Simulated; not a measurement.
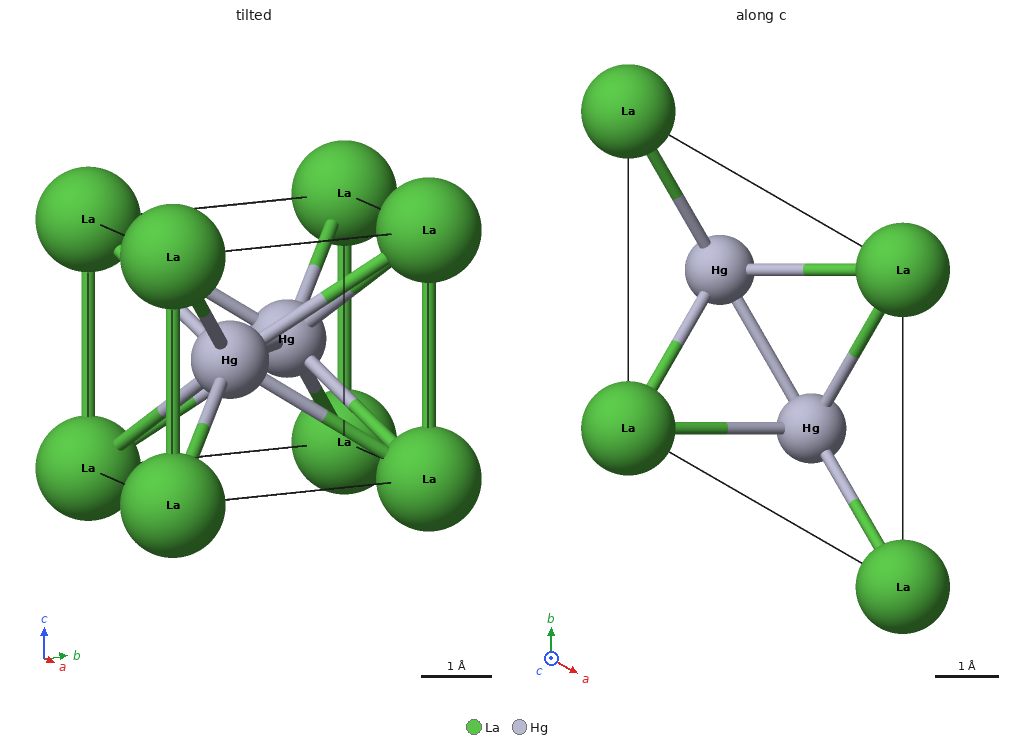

Structure drawing (ball-and-stick), viewed slightly off an axis and along the c axis. The edges of the conventional unit cell are marked.

LaHg$_{2}$, AlB₂ type, space group P6/mmm (No. 191), a = 5.095 Å, b = 5.095 Å, c = 3.592 Å, α = 90.00°, β = 90.00°, γ = 120.00°. The model was built from a structure type known for this compound. Earlier steps of the study may have refined or changed the cell and positions. The program was used for an electronic-structure calculation on it.

This one geometry was computed with an electronic-structure code (DFT, plane waves, PAW) at four levels of theory: PBEsol, r2SCAN, PBE with spin-orbit coupling and LDA.

**Which level gives the highest pressure at this volume, and what does that say about its equilibrium volume?**

Highest: PBE with spin-orbit coupling (-0.9 GPa), which points to the largest equilibrium volume. Lowest, with the smallest volume: LDA (-6.0 GPa). Levels within 0.5 GPa of each other can't be told apart.

**How does the band gap change with the level of theory?**

All levels give a metal.

**Collect the results in a table.**

| level | cutoff (eV) | k-mesh of the run's cell | gap (eV) | pressure (GPa) |
| --- | --- | --- | --- | --- |
| PBEsol | 420 | 10×10×8 | metal | -3.8 |
| r2SCAN | 500 | 10×10×8 | metal | -1.4 |
| PBE with spin-orbit coupling | 420 | 10×10×8 | metal | -0.9 |
| LDA | 420 | 10×10×8 | metal | -6.0 |

Gaps are taken on the k-mesh, the band path or extra points of each run.

Wall time of the runs with 3 atoms in the input: LDA single point, 9.2 s; PBEsol single point, 9.3 s; r2SCAN single point, 32 s; PBE single point with spin-orbit coupling, 91 s. They ran on 2 threads of Arm Neoverse N1. Launch command: `dft run input.yaml --threads 2 --pin off --max-ram 2662MiB --backend cpu --events-out ev --progress --plain --runs-dir out`. This isn't a like-for-like benchmark. The hosts were shared, and the program was a development build.
